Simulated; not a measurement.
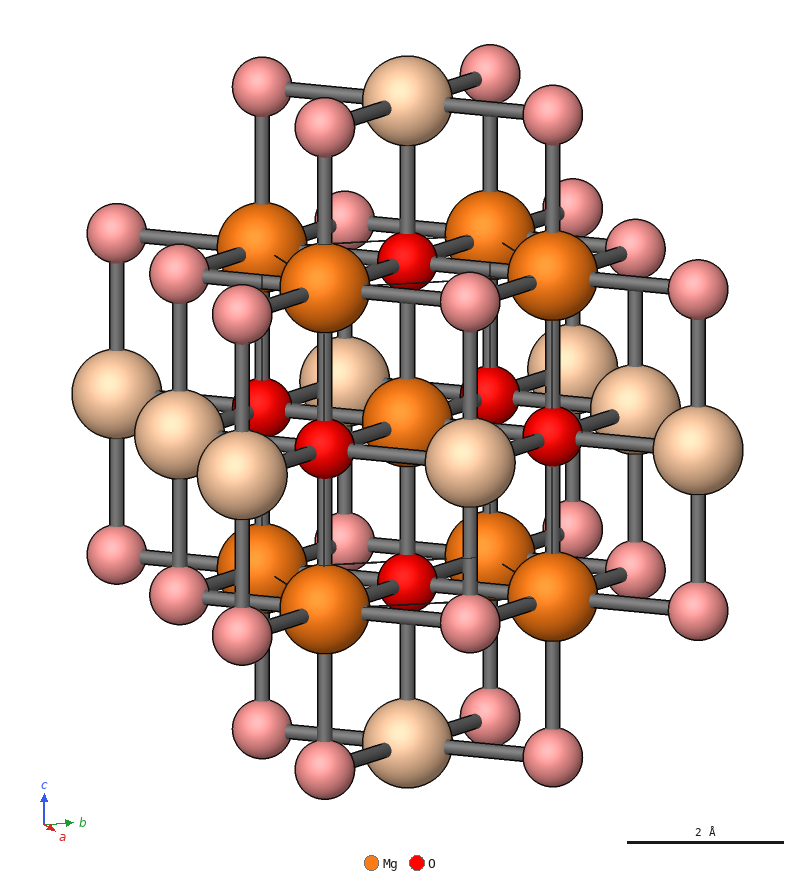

Structure drawing (ball-and-stick), viewed slightly off an axis. The edges of the conventional unit cell are marked. The bonded neighbours beyond the faces are included, in fainter colours.

MgO, space group Immm (No. 71), a = 2.893 Å, b = 3.053 Å, c = 4.204 Å, α = 90.00°, β = 90.00°, γ = 90.00°. The model was built from a structure type filled with these elements by a generator (whether the compound takes this form wasn't checked). The cell was then strained or its atoms displaced on purpose. It was the input of a calculation with the program.

This one geometry was computed with an electronic-structure code (DFT, plane waves, PAW) at three levels of theory: HSE06, PBE and r2SCAN. It was relaxed with r2SCAN and then strained.

Which level gives the highest pressure at this volume, and what does that say about its equilibrium volume?

Answer. Highest: PBE (5.8 GPa), which points to the largest equilibrium volume. Lowest, with the smallest volume: HSE06 (-0.2 GPa) and r2SCAN (0.2 GPa). Levels within 0.5 GPa of each other can't be told apart.

How does the band gap change with the level of theory?

Answer. PBE: a gap of 4.56 eV, direct; r2SCAN: a gap of 5.44 eV, direct; HSE06: a gap of 6.30 eV, direct.

Collect the results in a table.

Answer.
| level | cutoff (eV) | k-mesh of the run's cell | gap (eV) | pressure (GPa) |
| --- | --- | --- | --- | --- |
| HSE06 | 420 | 8×8×8 | 6.30 | -0.2 |
| PBE | 420 | 10×10×10 | 4.56 | 5.8 |
| r2SCAN | 500 | 10×10×10 | 5.44 | 0.2 |

Gaps are taken on the k-mesh, the band path or extra points of each run.

Wall times with 2 atoms in the input: PBE single point, 1.4 s; r2SCAN single point, 2.3 s; HSE06 single point, 24 s. They ran on 4 threads of Intel Xeon Platinum 8259CL (Skylake/Cascade Lake). Launch command: `dft run input.yaml --threads 4 --pin off --max-ram 3686MiB --backend cpu --events-out ev --progress --plain --runs-dir out`. This isn't a like-for-like benchmark. The hosts were shared, and the program was a development build.
